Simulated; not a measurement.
# Geometry relaxation, with input and output: Ta$_{2}$O$_{5}$

The run: geometry relaxation of Ta$_{2}$O$_{5}$ (P6/mmm, 7 atoms in the cell). Method and program: DFT PBE, scalar-relativistic, plane waves, PAW, no spin polarisation.

The structure was made by a generator, so it may or may not be a known phase. Figures and captions count atoms from 1; the log counts them from 0 in places.

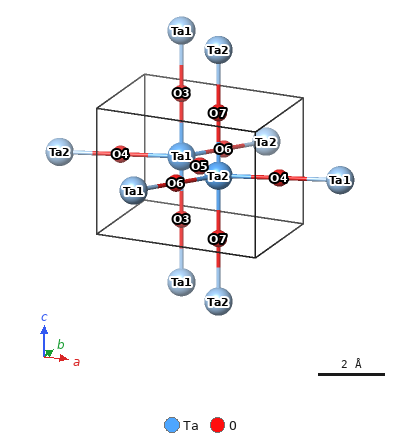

Figure 1. The starting structure (ball-and-stick view of the cell of the calculation, seen slightly off an axis; neighbours outside the cell are drawn fainter; atoms are numbered from 1 in the order of the input). Near neighbours in the crystal (not all of them lie inside the picture): Ta has 5 O at 1.91 to 1.95 Å; O has 2 Ta at 1.91 to 1.95 Å.

### Results in brief

| quantity | value |
| --- | --- |
| outcome | converged |
| space group (tolerance 0.01 Å) | P6/mmm (191) |
| electrons treated | 56 |
| free energy | −22708.7339 eV |
| Fermi energy | 3.766 eV |
| gap on the k-point mesh | 2.49 eV |
| pressure | −0.02 GPa |
| final volume | 148.04 Å³ |
| largest force (length of the vector) at the end | under 0.001 eV/Å |
| final cell | a = 6.619 Å, b = 6.619 Å, c = 3.901 Å, α = 90.00°, β = 90.00°, γ = 120.00° |
| hardware | 1 thread of AMD EPYC (Zen 3), 192 GiB of memory available, shared host |
| wall time | 21 s |
| peak memory | 0.52 GiB |

Warnings of the run: the exchange-correlation potential is rough where the density is thin. Spin–orbit coupling is left out, which matters for Ta.

### Input
```yaml
crystal:
  lattice:
    - [6.6193809206, 0.0, 0.0]
    - [-3.3096904603, 5.7325520346, 0.0]
    - [0.0, 0.0, 3.9013484303]
  atoms:
    - { symbol: Ta, position: [0.3333333333, 0.6666666667, 0.5] }
    - { symbol: Ta, position: [0.6666666667, 0.3333333333, 0.5] }
    - { symbol: O, position: [0.3333333333, 0.6666666667, 0.0] }
    - { symbol: O, position: [0.0, 0.5, 0.5] }
    - { symbol: O, position: [0.5, 0.5, 0.5] }
    - { symbol: O, position: [0.5, 0.0, 0.5] }
    - { symbol: O, position: [0.6666666667, 0.3333333333, 0.0] }
basis:
  ecutwfc: 420
kpoints:
  mp_grid: { grid: [6, 6, 8] }
hamiltonian:
  xc: pbe
scf:
  occupations: { method: gaussian, width: 0.02 }
output:
  forces: true
  stress: true
  eigenvalues: true
  write_density: true
  write_potential: true
  elf: true
  volumetric_format: npy
relax:
  adjacent_minimum: "off"
  f_tol: 0.01
  max_steps: 80
  cell: { stress_tol: 0.05 }
```

Run as:
```bash
dft run input.yaml --threads 1 --pin off --max-ram 2560MiB --backend cpu --events-out ev --progress --plain --runs-dir out
```

### Log
```
Engine: dft, x86_64-unknown-linux-gnu
Pseudopotentials: kind: paw
Pseudopotential: Ta, paw, valence charge 13, recommended cutoff 420 eV (normal), Ta.paw
Pseudopotential: O, paw, valence charge 6, recommended cutoff 420 eV (normal), O.paw
Functional definition: PBE
  parameter kappa = 0.804
  parameter beta = 0.06672455060314922
  exchange = pbe_x(kappa = kappa, mu = beta*pi^2/3)
  correlation = pbe_c(beta = beta)
Crystal: 7 atoms, lattice volume = 148.040 Å³
Basis set: ecut = 420 eV, 2881 PW (Γ), exchange–correlation on 90×90×54 points (8 copies of the dense FFT grid, shifted against one another)
Bands: 35, of which v1, the nominal top of the filled ones, is band 28 counted from 1 (27 counted from 0)
Symmetry: 24 space group operations
Space group: P6/mmm (ITA 191), of the structure as read, at distance tolerance 5.3e-5 Å
k-points: 35 of 288
Non-local potential: Ta, projectors of the file, l = 0: 3, l = 1: 2, l = 2: 2, l = 3: 1
Non-local potential: O, projectors of the file, l = 0: 2, l = 1: 2, l = 2: 1
PAW form: soft (Blöchl's): semilocal exchange-correlation on the pseudo side does not see the compensation charge
PAW one-centre angular grid: Ta, 590 points (default); XC on 64 Gauss nodes
PAW one-centre angular grid: O, 110 points (default); XC on 64 Gauss nodes
Initial density: superposition of atomic densities (neutral atoms: chi_scale 0, normalization atom), corrected by the library's trained network
Initial wavefunctions: pseudopotential atomic-orbital guess
Functional: x = pbe(κ = 0.804, μ = 0.2195149727645171), c = pbe(β = 0.06672455060314922)
SCF iter   1: F=—  HF=-22708.731852 eV  |F-HF|=—  |Δ(HF+E_count)|=         —  Δρ=3.43e-3  dr2=1.23e-2  ethr=1.77e-3  ⟨swp⟩=5.8  Hψ=5114  notcnv=0
preconditioner: auto → Resta (q_TF=auto, 2.320 Å⁻¹)  ε∞=4.0  [insulator: Δε(μ)=2.475 eV  Ē_g=11.225 eV  σ=0.020 eV  W_gap=1.00  n_scr=32 (ndim 8)  ℏωp=19.3 eV  f_vac=0.364  D(μ)=0.00/eV (n_scr^D=0)  ε∞_Penn≈4.0  vacuum switching on, ρ_ref=9.1e-3 e/Å³]
SCF iter   2: F=—  HF=-22708.732000 eV  |F-HF|=—  |Δ(HF+E_count)|=   1.48e-4  Δρ=1.73e-3  dr2=2.07e-3  ethr=2.19e-5  ⟨swp⟩=2.0  Hψ=2216  notcnv=0  defer=82
SCF iter   3: F=—  HF=-22708.732495 eV  |F-HF|=—  |Δ(HF+E_count)|=   4.95e-4  Δρ=8.00e-4  dr2=4.70e-4  ethr=3.70e-6  ⟨swp⟩=2.0  Hψ=1791  notcnv=0  defer=82
SCF iter   4: F=—  HF=-22708.733107 eV  |F-HF|=—  |Δ(HF+E_count)|=   6.11e-4  Δρ=3.09e-4  dr2=8.03e-5  ethr=8.40e-7  ⟨swp⟩=2.1  Hψ=1583  notcnv=0  defer=82
SCF iter   5: F=—  HF=-22708.733859 eV  |F-HF|=—  |Δ(HF+E_count)|=   7.53e-4  Δρ=6.94e-5  dr2=6.04e-6  ethr=1.43e-7  ⟨swp⟩=2.1  Hψ=1755  notcnv=0  defer=82
SCF iter   6: F=—  HF=-22708.733866 eV  |F-HF|=—  |Δ(HF+E_count)|=   7.02e-6  Δρ=1.21e-5  dr2=2.27e-7  ethr=1.08e-8  ⟨swp⟩=2.0  Hψ=1607  notcnv=0  defer=82
SCF iter   7: F=-22708.733867 eV  HF=-22708.733867 eV  |F-HF|=3.85e-9  |Δ(HF+E_count)|=   3.66e-7  Δρ=2.05e-6  dr2=6.54e-9  ethr=1.79e-10  ⟨swp⟩=13.8  Hψ=8419  notcnv=0
SCF 1 converged in 7 iterations: F = -22708.733867 eV  dr2 = 6.54e-9
  greatest PAW one-centre occupation: 1.000 electrons in one spin orbital (limit 2), on the Ta atom at site 1 (counted from 0), in its partial waves of l = 0
relax step   1: F+E_penalty+E_count = -22708.73386682 eV  Δ(F+E_penalty+E_count) = +0.000e0 eV  max|allowed force component| = 9.252e-18 eV/Å  Δτ_max = 0.0000 Å  P = -0.016 GPa  Ω = 148.040 Å³  (7 SCF iters, dr2 threshold 1.00e-7 eV, accepted)
Initial density: handed on by an earlier stage of this run
Initial wavefunctions: pseudopotential atomic-orbital guess (no wavefunctions were taken with the density)
iter 1 solved again at ethr=3.25e-8 eV; its pass at ethr=3.10e-3 eV (dr2=1.82e-5 eV) is discarded
SCF iter   1: F=—  HF=-22708.733169 eV  |F-HF|=—  |Δ(HF+E_count)|=         —  Δρ=1.44e-5  dr2=1.20e-7  ethr=3.25e-8  ⟨swp⟩=3.4  Hψ=8786  notcnv=0
preconditioner: auto → Resta (q_TF=auto, 2.320 Å⁻¹)  ε∞=4.0  [insulator: Δε(μ)=2.492 eV  Ē_g=11.221 eV  σ=0.020 eV  W_gap=1.00  n_scr=32 (ndim 8)  ℏωp=19.3 eV  f_vac=0.363  D(μ)=0.00/eV (n_scr^D=0)  ε∞_Penn≈4.0  vacuum switching on, ρ_ref=9.1e-3 e/Å³]
SCF iter   2: F=—  HF=-22708.733867 eV  |F-HF|=—  |Δ(HF+E_count)|=   6.98e-4  Δρ=1.10e-5  dr2=1.33e-7  ethr=2.14e-10  ⟨swp⟩=3.1  Hψ=2902  notcnv=0
SCF iter   3: F=—  HF=-22708.733867 eV  |F-HF|=—  |Δ(HF+E_count)|=   2.08e-8  Δρ=5.33e-6  dr2=1.85e-8  ethr=2.14e-10  ⟨swp⟩=2.0  Hψ=1558  notcnv=0
SCF iter   4: F=—  HF=-22708.733867 eV  |F-HF|=—  |Δ(HF+E_count)|=   1.57e-9  Δρ=3.29e-6  dr2=6.39e-9  ethr=3.30e-11  ⟨swp⟩=1.0  Hψ=1225  notcnv=0
SCF iter   5: F=—  HF=-22708.733867 eV  |F-HF|=—  |Δ(HF+E_count)|=   1.86e-9  Δρ=6.29e-7  dr2=3.00e-10  ethr=1.14e-11  ⟨swp⟩=2.0  Hψ=1811  notcnv=0
SCF iter   6: F=—  HF=-22708.733867 eV  |F-HF|=—  |Δ(HF+E_count)|=  2.18e-11  Δρ=4.08e-7  dr2=1.07e-10  ethr=1.00e-12  ⟨swp⟩=6.1  Hψ=5658  notcnv=0
SCF iter   7: F=-22708.733867 eV  HF=-22708.733867 eV  |F-HF|=3.64e-12  |Δ(HF+E_count)|=  3.64e-12  Δρ=2.97e-7  dr2=4.85e-11  ethr=1.00e-12  ⟨swp⟩=5.6  Hψ=5055  notcnv=0
SCF 2 converged in 7 iterations: F = -22708.733867 eV  dr2 = 4.85e-11
relax step   2: F+E_penalty+E_count = -22708.73386682 eV  Δ(F+E_penalty+E_count) = -9.386e-10 eV  max|allowed force component| = 8.591e-18 eV/Å  Δτ_max = 0.0000 Å  P = -0.016 GPa  Ω = 148.040 Å³  stress off target by 4.05e-2 GPa  SCF on the basis re-selected at this cell (its energy is not comparable with the rows above)  (7 SCF iters)
```

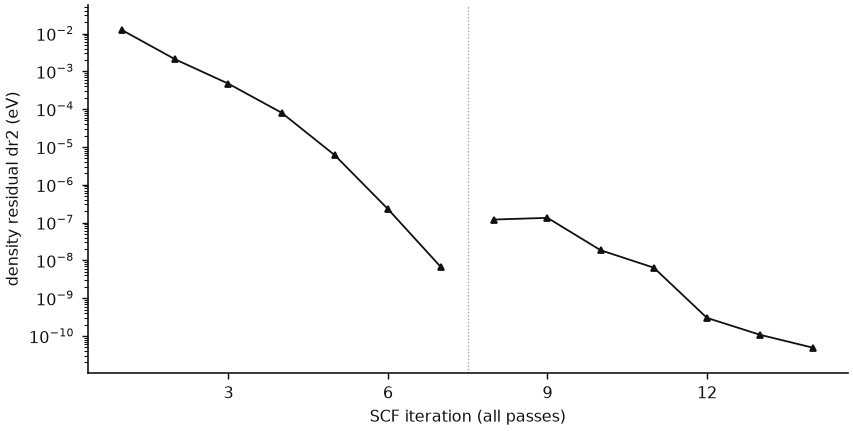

Figure 2. Convergence of the self-consistent field: density residual dr2 against the SCF iteration. The dotted lines part the SCF passes of the relaxation: geometry steps, rejected trials and re-solves on a re-selected basis. The passes take 7 and 7 iterations.

```
basis re-selected at this cell: Δ(F+E_penalty+E_count) = -9.386e-10 eV, ΔP = +0.000 GPa vs the last step (what re-selecting the basis moved, of the pressure what is left beyond the Pulay correction that the steps carried, after the strain that the cell walked since its last selection, with what the two solves' SCF thresholds leave and, on support functions, any second-order correction that the steps lacked; it is no measure of the basis error at this ecutwfc). This SCF's stress stands 4.05e-2 GPa from its target on what of the cell is left free (relax.cell.stress_tol is 5.00e-2 GPa) and its largest allowed force component is 8.59e-18 eV/Å (relax.f_tol is 1.00e-2 eV/Å): within both
WARN: The output density's exchange-correlation potential varies sharply where the density is thin. Do not read a vacuum level from v_tot or v_xc, or from such a field of the output density. On a cell that repeats whose density bears no net charge and no dipole along the vacuum's axis use v_es (v_loc + v_h of the components); under efield.dipole_correction with no amplitude use v_es + v_field, which holds any external_charges[].barrier, or the levels of the report's work_function block, which leave it out; under a non-zero efield.amplitude the vacuum is tilted and has no level; on a cell that repeats and bears such a dipole with no correction it is tilted too, and efield.dipole_correction with no amplitude gives each side of its ramp a level where efield: is served; in a cell that repeats whose density bears a net charge (total_charge, or a fill off its count) it is curved and has none; of a slab under crystal.periodic whose density bears no net charge use v_es, which has a level on each side, short of where the two are joined; of another it falls or rises all the way out and has none; of a slab beside external_charges read slab_vacuum_level instead, which it has where they leave it neutral. The grid or the basis barely resolves most such structure, and the values can differ between equally converged runs; as a rule a tighter scf.convergence.dr2_threshold does not remove it. Where the density itself ripples (under the LDA too) a higher basis.ecutwfc lessens it. The files hold the spikes' plane waves up to the density's cutoff. Files: v_tot_of_output_density and the like, and their columns of v_z.tsv (output.write_potential); v_xc_of_output_density and the like, and their columns of v_comp_z.tsv (output.write_potential_components). Measured: with its Gaussian average of σ = 0.25 Å subtracted twice, the exchange-correlation potential is over 0.1 eV at 843 of the grid points where the equally averaged density (valence and model cores) is under 1e-3 e/Å³, and 2.38 eV at the most among them, at an averaged density of 1.4e-4 e/Å³. The input density's (outcome.potential() and, of a run that writes arrays, v_tot and v_xc) is over 0.1 eV, so measured, at 843 points of its own thin density, 2.38 eV at the most. See output.write_potential in the manual, Limitations
SCF converged after 7 iterations
Free energy (F): -22708.733867 eV
Harris-Foulkes:  -22708.733867 eV  (|F-HF|=3.64e-12)
Internal energy: -22708.733867 eV  (E = F + TS)
E sigma→0 (E₀):  -22708.733867 eV
Fermi energy:    3.765704 eV
--- Per-component energies (eV) ---
  E_band       = -792.594905
  E_kinetic    = 1596.609443
  E_local      = -6633.485543  (includes V_loc(G=0)·N_el)
  E_nonlocal   = 269.835768
  E_hartree    = 2625.982137
  E_xc         = -800.660168
  E_vxc        = -871.462087  (∫ρ·V_xc dr)
  E_paw        = -17584.962457  (= ΣΔE_a)
  E_vpaw       = -406.069190  (= ΣTr[D̂ρ^β])
  E_aug_tail   = 0.012435  (compensation charges beyond the density's cutoff)
  E_ewald      = -2182.065482
  E_smearing   = -0.000000  (= −TS)
  E_closure    = -0.000000  (closes the sum)
  Σ components = -22708.733867   (vs F -22708.733867, Δ=0.00e0)
--- Forces (eV/Å), atoms counted from 1 ---
  atom   1  Ta     0.00000000     0.00000000     0.00000000
  atom   2  Ta     0.00000000    -0.00000000     0.00000000
  atom   3  O      0.00000000     0.00000000     0.00000000
  atom   4  O     -0.00000000     0.00000000     0.00000000
  atom   5  O     -0.00000000    -0.00000000     0.00000000
  atom   6  O      0.00000000     0.00000000     0.00000000
  atom   7  O      0.00000000    -0.00000000     0.00000000
  max |Σ_I F_I| component: 1.39e-17 eV/Å
--- Stress (GPa, compression-positive) ---
       -0.003074       0.000000       0.000000
       -0.000000      -0.003074       0.000000
        0.000000       0.000000      -0.040483
  P = ⅓ Tr σ = -0.0155 GPa (-0.155 kbar)
--- Band table (eV; the first three rows and the last of 35) ---
  k-point 0: bands = ["-65.1041", "-65.1030", "-31.8632", "-31.8632", "-31.7530", "-31.7530", "-31.5156", "-31.5060", "-15.2164", "-14.3004", "-14.2608", "-14.2608", "-14.2364", "-3.0493", "-2.4138", "-2.4138", "-0.2951", "-0.2951", "0.0180", "0.0180", "0.2679", "0.7510", "1.2539", "1.2539", "1.3708", "1.8754", "1.8754", "2.0297", "5.0117", "5.0117", "6.0906", "6.0906", "6.7501", "7.5001", "7.5001"]
  k-point 1: bands = ["-65.1040", "-65.1029", "-31.8625", "-31.8625", "-31.7524", "-31.7524", "-31.5317", "-31.5219", "-15.1882", "-14.2575", "-14.2575", "-14.1231", "-14.0860", "-3.0468", "-2.4092", "-2.4092", "-0.6714", "-0.6714", "-0.0310", "0.0250", "0.0250", "0.6267", "0.7556", "1.4896", "1.5314", "1.5314", "1.6077", "1.6077", "5.5384", "5.5384", "6.0756", "6.0756", "6.9097", "7.7049", "7.7049"]
  k-point 2: bands = ["-65.1038", "-65.1027", "-31.8608", "-31.8608", "-31.7508", "-31.7508", "-31.5702", "-31.5602", "-15.1397", "-14.2495", "-14.2495", "-13.6698", "-13.6605", "-3.0425", "-2.3979", "-2.3979", "-1.2629", "-1.2629", "-1.1270", "-0.9135", "0.0426", "0.0426", "0.7665", "0.8701", "0.9353", "0.9353", "2.1169", "2.1169", "6.0571", "6.0571", "6.6143", "6.6143", "7.3559", "8.2601", "8.2601"]
  k-point 34: bands = ["-65.1030", "-65.1030", "-31.8629", "-31.8039", "-31.8039", "-31.7439", "-31.6186", "-31.6186", "-14.6860", "-14.6860", "-14.2431", "-12.9163", "-12.9163", "-2.9081", "-2.9081", "-2.4772", "-2.4772", "-1.8752", "-1.8057", "-1.2467", "-1.2467", "-0.7042", "0.1490", "0.1948", "0.1948", "1.9293", "1.9293", "2.4753", "8.0816", "8.1021", "8.1021", "8.1069", "8.5012", "8.5012", "8.6816"]
--- Relaxed structure (1 steps of the walk, 1 accepted, 1 SCFs on fresh bases) ---
  F+E_penalty+E_count = -22708.73386682 eV   max|allowed force component| = 8.591e-18 eV/Å   (the final SCF, on the basis selected at the relaxed cell)
  cell:  # Å, volume = 148.0404 Å³
    - [6.6193809206198475, 0.0, 0.0]
    - [-3.3096904603099238, 5.732552034582812, 0.0]
    - [0.0, 0.0, 3.9013484303]
  atoms:
    - { symbol: Ta, position: [0.3333333333333333, 0.6666666666666666, 0.49999999999999994] }
    - { symbol: Ta, position: [0.6666666666666665, 0.3333333333333333, 0.49999999999999994] }
    - { symbol: O, position: [0.3333333333333333, 0.6666666666666666, 0.0] }
    - { symbol: O, position: [0.0, 0.5, 0.49999999999999994] }
    - { symbol: O, position: [0.5, 0.5, 0.49999999999999994] }
    - { symbol: O, position: [0.5, 0.0, 0.49999999999999994] }
    - { symbol: O, position: [0.6666666666666665, 0.3333333333333333, 0.0] }
```

### Trajectory as extended XYZ (Å, eV, eV/Å), 2 frames, from step=1 to step=2
```
7
Lattice="6.6194 0.0000 0.0000 -3.3097 5.7326 0.0000 0.0000 0.0000 3.9013" Properties=species:S:1:pos:R:3:forces:R:3 step=1 energy=-22708.73387 pressure_GPa=-0.02
Ta    0.0000    3.8217    1.9507    0.0000   0.0000   0.0000
Ta    3.3097    1.9109    1.9507    0.0000   0.0000   0.0000
O     0.0000    3.8217    0.0000    0.0000   0.0000   0.0000
O    -1.6548    2.8663    1.9507    0.0000   0.0000   0.0000
O     1.6548    2.8663    1.9507    0.0000   0.0000   0.0000
O     3.3097    0.0000    1.9507    0.0000   0.0000   0.0000
O     3.3097    1.9109    0.0000    0.0000   0.0000   0.0000
7
Lattice="6.6194 0.0000 0.0000 -3.3097 5.7326 0.0000 0.0000 0.0000 3.9013" Properties=species:S:1:pos:R:3:forces:R:3 step=2 energy=-22708.73387 pressure_GPa=-0.02
Ta    0.0000    3.8217    1.9507    0.0000   0.0000   0.0000
Ta    3.3097    1.9109    1.9507    0.0000   0.0000   0.0000
O     0.0000    3.8217    0.0000    0.0000   0.0000   0.0000
O    -1.6548    2.8663    1.9507    0.0000   0.0000   0.0000
O     1.6548    2.8663    1.9507    0.0000   0.0000   0.0000
O     3.3097    0.0000    1.9507    0.0000   0.0000   0.0000
O     3.3097    1.9109    0.0000    0.0000   0.0000   0.0000
```

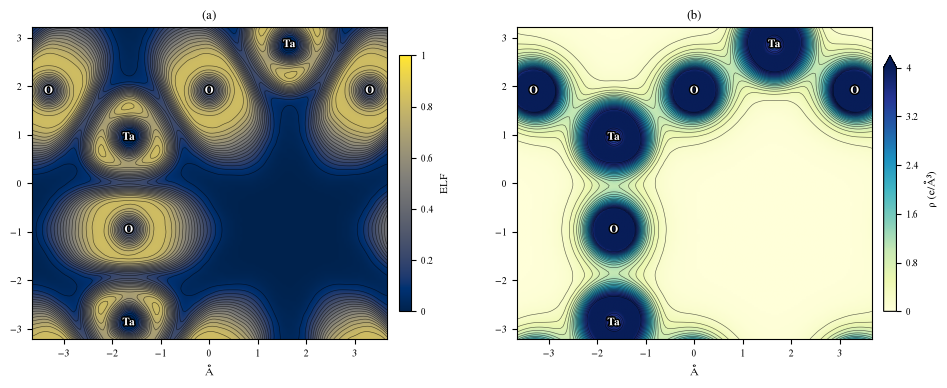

Figure 3. (a) electron localisation function; (b) valence pseudo-density on the (001) plane of the conventional cell. Atoms in the plane: Ta and O. Ta–O (1.91 Å): ρ is about 1.1 e/Å³ halfway; the ELF peaks at about 0.80 in the valence shell of O, 0.6 Å from its nucleus, and drops to about 0.25 between the two atoms. The density dies away to nearly zero in the voids. The strong features right at Ta lie inside the PAW spheres (semicore, d or f shells) and say nothing about bonding. In a PAW calculation such maps are meaningful between the atoms, not at the nuclei.

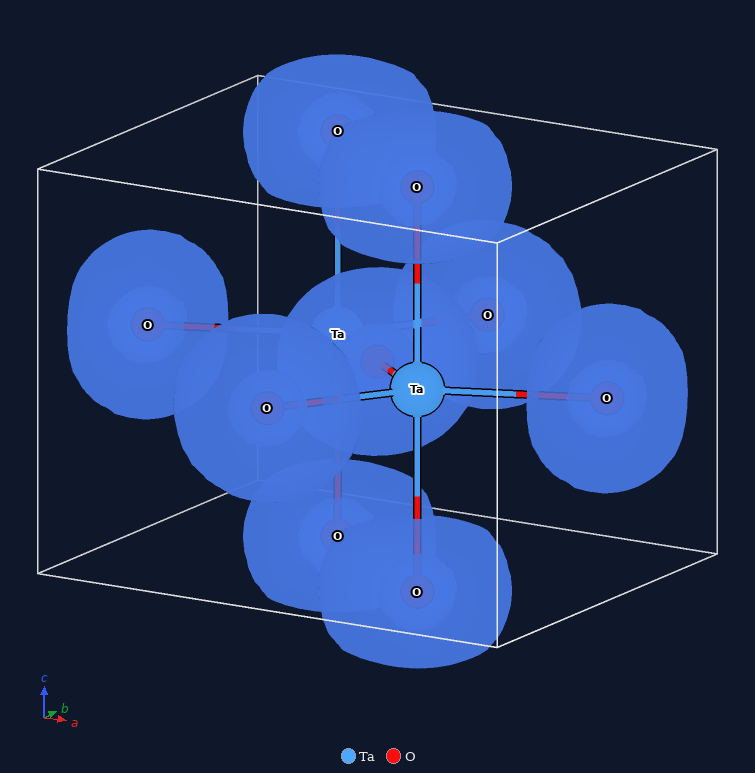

Figure 4. Isosurface of the electron localisation function at 0.7 (blue), seen at an oblique angle. Only the valence region is drawn (cores and ρ < 0.01 e/Å³ removed). Sticks mark near contacts. The outline is the cell set on symmetry axes. Along the contacts the grid gives the following. Ta–O (1.91 Å): the ELF peaks at about 0.80 in the valence shell of O, 0.6 Å from its nucleus, and drops to about 0.25 between the two atoms.
